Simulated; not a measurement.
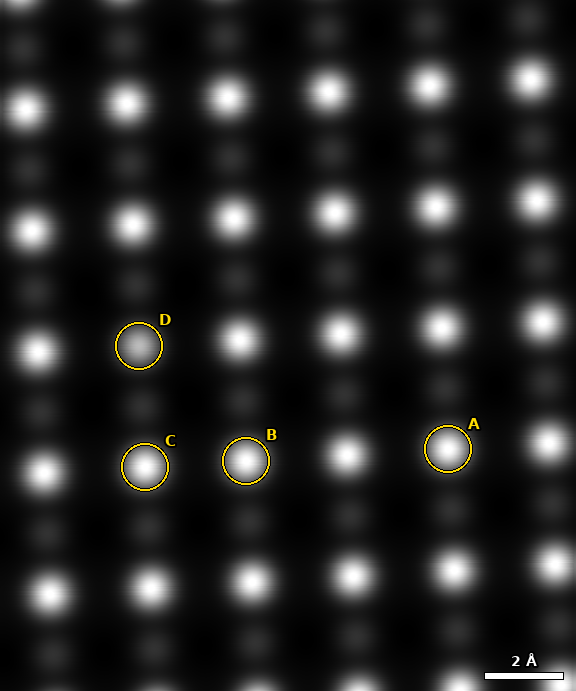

HAADF-like image of SmMg₂ (P6/mmm, No. 191) along [210]. Simulated incoherent Z contrast: every atom adds Z^1.7 spread by a probe of 0.80 Å full width; channelling and multiple scattering are left out. The probe carries 25 % of its weight in a tail 2.5 times as wide. The display is stretched by a gamma of 0.8; percentages refer to the linear signal. A slight drift was added.

The sample is 3 repeats (27.7 Å) thick. One point defect was put into the perfect crystal, without relaxing the atoms around it. Brightness is counted from the darkest point of the image. Host structure: the input geometry of a calculation; the starting structure was generated, so it need not be a known form of this composition.

### Which ringed column holds the defect, and does it scatter more or less than its equals?

D; it scatters less. The column holds 3 atoms (Sm) through the sample, and one Sm atom is missing, so its peak drops to about 65 % of that of its equals.

Timing: the run behind this (3 atoms in its input, 3 SCF iterations) took 28 s of wall time on 4 threads of Arm Neoverse N1, with a peak memory of 0.68 GiB. The host was shared with other jobs. The program was a development build.
